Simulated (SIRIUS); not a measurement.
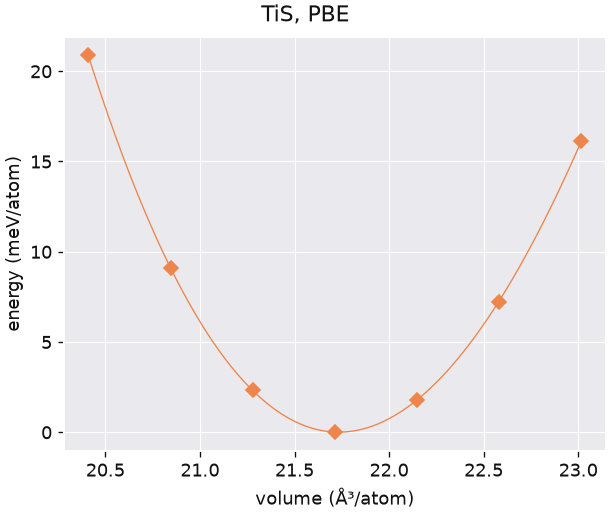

How it was computed, with SIRIUS 7.12.0: all-electron LAPW DFT, no spin polarisation; energies at scaled volumes of the given cell, shape and fractions fixed, counted from the fit's minimum, third-order Birch-Murnaghan fit. Level: PBE.

```csv
setting,value
k mesh,9×9×6
occupations,Fermi–Dirac
smearing width,0.05 eV
potentials,all electron FP LAPW
program settings,"basis apw+lo standard, gk cutoff 4.21 1/bohr, pw cutoff 22 1/bohr"
```

Cell as given: a = 3.339 Å, b = 3.339 Å, c = 4.499 Å, α = 90.00°, β = 90.00°, γ = 120.00°; 2 atoms.

**Figure.** Energy against volume for TiS, space group P6/mmm (No. 191) (cell built by us, not taken from a database).

A third-order Birch–Murnaghan fit gives V0 = 21.73 Å³/atom, B0 = 74.9 GPa and B′ = 3.8. The energy is 20.87 meV/atom at volume 20.41 Å³/atom and 16.11 meV/atom at 23.02 Å³/atom; the lowest computed point is at volume 21.71 Å³/atom (0.02 meV/atom), and no other minimum shows.

Note: the atomic fractions, and in a volume scan the shape, are frozen while scaling, which makes layered, chain and framework solids too stiff.

Run time: the PBE equation of state behind this (2 atoms in its input) took 14 min of wall time on one thread of Intel Xeon 6975P-C (Granite Rapids). The host was shared with other jobs, which can slow a run.
